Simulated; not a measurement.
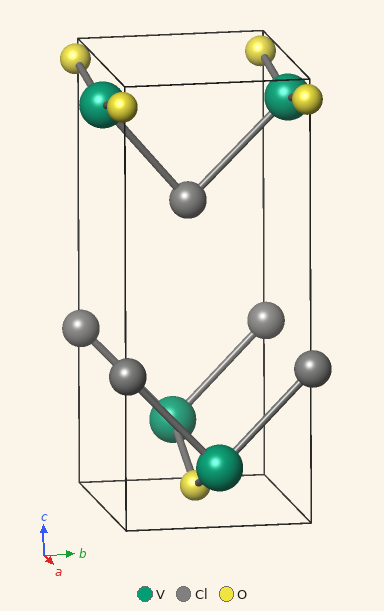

A ball-and-stick rendering, viewed slightly off an axis. The lines enclose the simulation cell; boundary atoms appear with their images.

```cif
data_structure
_symmetry_space_group_name_H-M 'P 1'
_symmetry_Int_Tables_number 1
_cell_length_a 3.7410
_cell_length_b 3.2627
_cell_length_c 7.8365
_cell_angle_alpha 90.372
_cell_angle_beta 90.776
_cell_angle_gamma 89.664
_cell_volume 95.64
loop_
_atom_site_label
_atom_site_type_symbol
_atom_site_fract_x
_atom_site_fract_y
_atom_site_fract_z
_atom_site_occupancy
V1 V 0.01517 0.50250 0.13459 1
V2 V 0.48326 0.01103 0.90290 1
Cl1 Cl 0.01756 0.00726 0.34880 1
Cl2 Cl 0.44678 0.47916 0.67653 1
O1 O 0.01650 0.98206 0.95640 1
O2 O 0.52696 0.49391 0.04242 1
```

The numbers come from DFT, PAW plane waves, PBE+U, using an energy cutoff of 420 eV, k-points on a 5×6×3 grid, Fermi-Dirac smearing of 0.1 eV, U_eff = 4.78 eV on V d, collinear spins.

> How large are the site moments, and how do they order?

In the lowest state found: ferromagnetic (within this cell). Site moments: 2 V +1.4 to +1.6 μB. The net spin moment of the whole cell is 4.0 μB, including what lies between the atoms and on sites without an arrow.

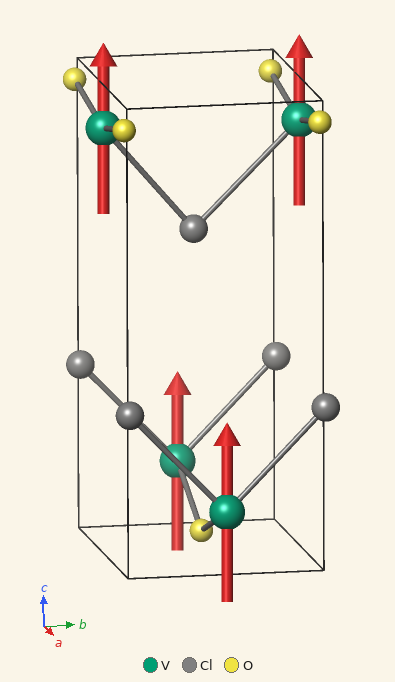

Arrows are the site magnetic moments above 0.25 μB (those induced on non-metal atoms are left out); longer means larger, and red and blue are up and down (without spin-orbit coupling the axis itself is arbitrary).

The model is a known structure type with the cell strained and the atoms shaken on purpose; its atoms and cell weren't optimised. It went into a calculation with the program.

At this level of theory the cell isn't at rest (compressed, at 13 GPa and force components up to 3.2 eV/Å), so its distances can differ from those at equilibrium, the more so the softer the solid, and its magnetic state may change on relaxation.

Time and hardware: the run behind this (6 atoms in its input) took 66 s (wall time) on one thread (processor not recorded). The program was a development build.
